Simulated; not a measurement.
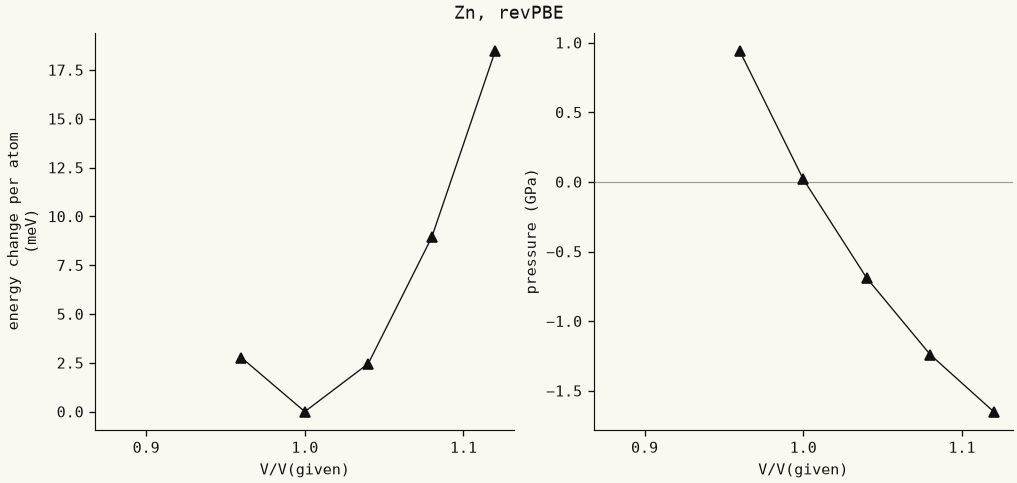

Plotted: energy change per atom and pressure against V/V(given) for Zn, space group Fd-3m (No. 227).

Cell as given: a = 4.194 Å, b = 4.194 Å, c = 4.194 Å, α = 60.00°, β = 60.00°, γ = 60.00°; 2 atoms.

Method: plane-wave DFT, scalar-relativistic PAW made under PBE with cores redone for the functional, no dispersion; the given relaxed cell is scaled uniformly, energy at zero smearing counts from the unscaled cell, pressure at the given Fermi-Dirac smearing is positive in compression. Level: revPBE, no spin polarisation.

- wave cutoff: 420 eV
- smearing width: 0.1 eV
- k mesh: 10×10×10

V(given) is 26.08 Å³/atom.

The points at V/V(given) 0.88 and 0.92 are left out of the plot. What values does the calculation give there?

```json
{"V/V(given)": "0.88", "energy change per atom (meV)": "30.22", "pressure (GPa)": "3.68"}
{"V/V(given)": "0.92", "energy change per atom (meV)": "12.17", "pressure (GPa)": "2.12"}
```

Time and hardware: 7 timed runs behind this (revPBE equation of state; inputs of 2 atoms) took 1.2 to 1.7 s of wall time each (median 1.3 s), on 2 threads of Arm Neoverse V1. The hosts were shared, and the program was a development build.
